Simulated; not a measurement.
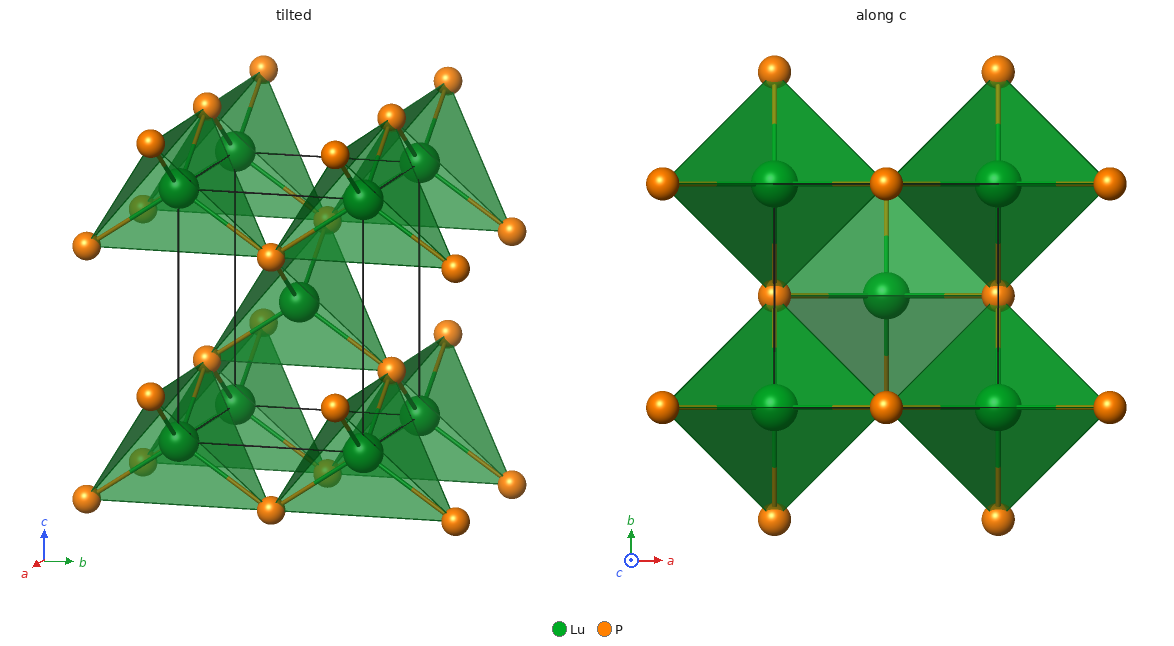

Drawn in the polyhedral manner and seen slightly off an axis and along the c axis. Thin lines show the conventional unit cell, with boundary atoms drawn in all their periodic places. A few atoms beyond the faces are included.

LuP, space group I-4m2 (No. 119), a = 4.340 Å, b = 4.340 Å, c = 5.812 Å, α = 90.00°, β = 90.00°, γ = 90.00°. The structure was taken from a structure type filled with these elements by a generator (whether the compound takes this form wasn't checked). The cell was then strained or its atoms displaced on purpose. It went into a calculation with the program.

This one geometry was computed with an electronic-structure code (DFT, plane waves, PAW) at three levels of theory: HSE06, r2SCAN and PBE. It was relaxed with r2SCAN and then strained.

How does the band gap change with the level of theory?

PBE: a gap of 1.43 eV, direct; r2SCAN: a gap of 1.74 eV, direct; HSE06: a gap of 2.18 eV, direct.

Collect the results in a table.

| level | cutoff (eV) | k-mesh of the run's cell | gap (eV) | pressure (GPa) |
| --- | --- | --- | --- | --- |
| HSE06 | 420 | 6×6×6 | 2.18 | 4.8 |
| r2SCAN | 500 | 8×8×8 | 1.74 | 3.7 |
| PBE | 420 | 8×8×8 | 1.43 | 4.2 |

Gaps are taken on the k-mesh, the band path or extra points of each run.

Wall-clock times with 2 atoms in the input: PBE single point, 3.2 s; r2SCAN single point, 8.3 s; HSE06 single point, 60 s. They ran on 4 threads (processor not recorded). Launch command: `dft run input.yaml --threads 4 --pin off --max-ram 3686MiB --backend cpu --events-out ev --progress --plain --runs-dir out`. The times give a sense of scale, and aren't a controlled comparison. The program was a development build.
